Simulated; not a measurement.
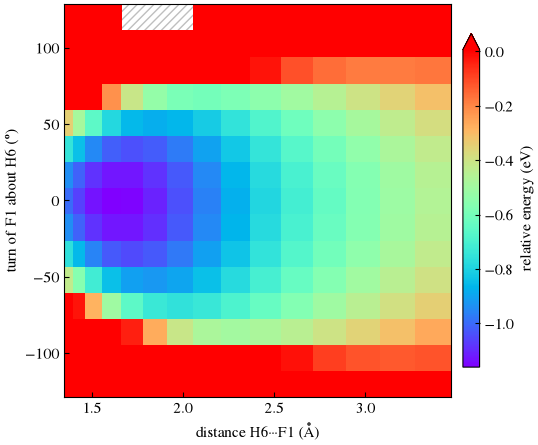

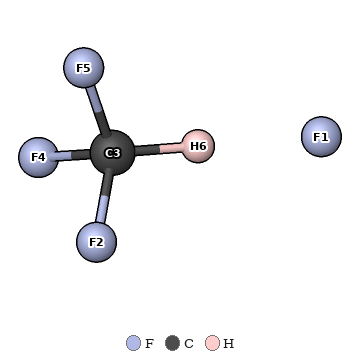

Energy landscape of the pair F···CHF₃, charge −1. The turn is about an axis along (−0.36, −0.92, −0.12) in the frame of the relaxed pair, normal to the line between the partners. Coordinates scanned: (1) distance H6···F1; (2) turn of F1 about H6. The scan uses a 15 × 15 grid. At 3 points there is no value (left out of the scan, as a rule where atoms come close). Energies are in eV, from the ion and the molecule far apart, frozen as in the relaxed pair, each in its own basis (no counterpoise correction). Energies and slopes of some neighbouring points disagree (a jump in structure or state, or too coarse a mesh). Computed with an electronic-structure code, RHF/def2-SVPD.

The picture shows one coloured cell a grid point, one colour for all values above the top of the scale, hatched blanks where no value was computed. The second picture is the structure at the lowest point.

**Describe this landscape.**

The lowest grid point is at distance H6···F1 = 1.604 Å, turn of F1 about H6 = 0.0°, −1.2 eV from the ion and the molecule far apart, frozen as in the relaxed pair, each in its own basis (no counterpoise correction). The highest grid point, distance H6···F1 = 1.604 Å, turn of F1 about H6 = 120.0°, lies 44.8 eV above the lowest. At the highest point the unbonded atoms F1···F4 come to 0.86 Å, against 3.45 Å at the lowest; the sum of their van der Waals radii is about 2.9 Å.

Grid values (eV):

```
turn of F1 about H6 ↓, distance H6···F1 →  1.372  1.422  1.503  1.604  1.718  1.845  1.983  2.130  2.286  2.450  2.621  2.799  2.984  3.175  3.372
                                    120.0   37.3   38.5   40.8   43.6      –      –      –   37.0   29.8   23.7   19.9   15.1    8.8    4.8    2.5
                                    102.9   14.6   14.4   14.1   13.4   12.5   11.1    9.4    7.5    5.6    3.9    2.6    1.6    0.9    0.5    0.3
                                     85.7    3.4    3.0    2.5    1.9    1.4    1.0    0.6    0.3    0.1    0.0   −0.1   −0.2   −0.2   −0.2   −0.2
                                     68.6    0.6    0.3    0.0   −0.2   −0.4   −0.5   −0.6   −0.6   −0.6   −0.5   −0.5   −0.4   −0.4   −0.4   −0.3
                                     51.4   −0.3   −0.5   −0.7   −0.8   −0.9   −0.9   −0.9   −0.8   −0.8   −0.7   −0.6   −0.5   −0.5   −0.4   −0.4
                                     34.3   −0.7   −0.8   −0.9   −1.0   −1.0   −1.0   −1.0   −0.9   −0.8   −0.7   −0.7   −0.6   −0.5   −0.5   −0.4
                                     17.1   −0.9   −1.0   −1.1   −1.1   −1.1   −1.1   −1.0   −0.9   −0.9   −0.8   −0.7   −0.6   −0.6   −0.5   −0.5
                                      0.0   −1.0   −1.1   −1.1   −1.2   −1.2   −1.1   −1.0   −1.0   −0.9   −0.8   −0.7   −0.6   −0.6   −0.5   −0.5
                                    −17.1   −0.9   −1.0   −1.1   −1.1   −1.1   −1.1   −1.0   −0.9   −0.9   −0.8   −0.7   −0.6   −0.6   −0.5   −0.5
                                    −34.3   −0.8   −0.9   −1.0   −1.0   −1.0   −1.0   −1.0   −0.9   −0.8   −0.8   −0.7   −0.6   −0.5   −0.5   −0.4
                                    −51.4   −0.4   −0.6   −0.7   −0.8   −0.9   −0.9   −0.9   −0.8   −0.8   −0.7   −0.6   −0.6   −0.5   −0.4   −0.4
                                    −68.6    0.2    0.0   −0.3   −0.5   −0.7   −0.7   −0.8   −0.7   −0.7   −0.6   −0.6   −0.5   −0.4   −0.4   −0.3
                                    −85.7    1.5    1.2    0.7    0.3    0.0   −0.3   −0.4   −0.5   −0.5   −0.5   −0.4   −0.4   −0.4   −0.3   −0.3
                                   −102.9    4.8    4.3    3.6    2.9    2.2    1.5    1.0    0.6    0.3    0.1    0.0   −0.1   −0.1   −0.1   −0.1
                                   −120.0   14.8   14.3   13.5   12.5   11.3    9.8    8.0    6.2    4.6    3.1    2.0    1.3    0.7    0.4    0.3
```

The input of one point:

```yaml
crystal:
  periodic: [false, false, false]
  atoms:
    - { symbol: F, position_ang: [0.057511, 0.283666, -2.310218] }
    - { symbol: F, position_ang: [-0.031482, 1.111297, 1.042064] }
    - { symbol: C, position_ang: [-0.009483, -0.046773, 0.380929] }
    - { symbol: F, position_ang: [1.047319, -0.715249, 0.844629] }
    - { symbol: F, position_ang: [-1.082478, -0.724775, 0.790448] }
    - { symbol: H, position_ang: [0.017887, 0.088248, -0.718659] }
total_charge: -1
basis:
  gaussian: { orbitals: def2-SVPD }
hamiltonian:
  xc: hf
output:
  forces: true
```

Time for the 222 points that were run: 8.7 min on 1 thread of Arm Neoverse V2, with other jobs on the host.
